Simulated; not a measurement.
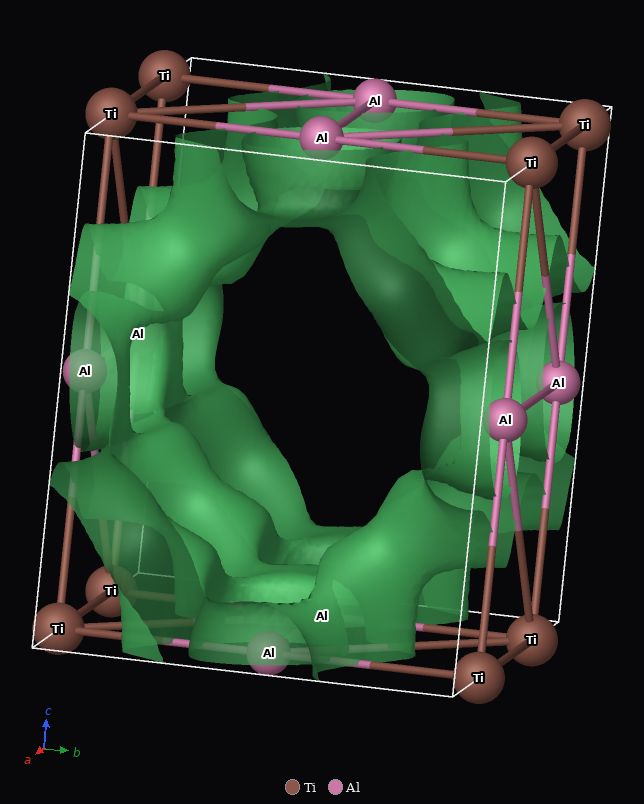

TiAl2. Isosurface of the ELF at 0.65 (green), seen slightly off an axis. Only the valence region is drawn (cores and ρ < 0.01 e/Å³ removed). Sticks mark near contacts.

Space group P4/mmm (the symbol depends on the tolerance); built by placing these elements on a known structure type; Hubbard U of 2.28 eV on Ti d only.

These are results of an electronic-structure code, DFT, PAW plane waves, PBE+U, spin-orbit, not measurements.

In a PAW calculation such maps are meaningful between the atoms, not at the nuclei.

```xyz
6
Lattice="0.0000 0.0000 5.6398 3.3606 -3.3572 2.8199 3.3606 3.3572 -2.8199" Properties=species:S:1:pos:R:3 pbc="T T T"
Ti    3.3616   -3.3523    4.2334
Ti    3.3616   -3.3523    7.0533
Al    1.6821   -1.6729    5.6434
Al    5.0410   -1.6728    2.8235
Al    1.6807   -1.6743    2.8235
Al    5.0422   -1.6740    5.6433
```

### Describe the localisation domains.

At this value the surface marks out one network that runs through the whole crystal, counted in one cell of 6 atoms. Regions shared between cells count once. Profiles from the grid: Ti–Al (2.76 Å): the ELF is about 0.45 at the midpoint. Ti–Ti (2.82 Å): the ELF is about 0.20 at the midpoint; no localised pair shows between them.

The run behind this (6 atoms in its input) took 19 min (wall time) on 2 threads of Intel Xeon 6975P-C (Granite Rapids), with a peak memory of 2.6 GiB. The command was `dft run input.yaml --threads 2 --pin off --max-ram 2560MiB --backend cpu --events-out ev --progress --plain --runs-dir out`. The host was shared with other jobs. The program was a development build.
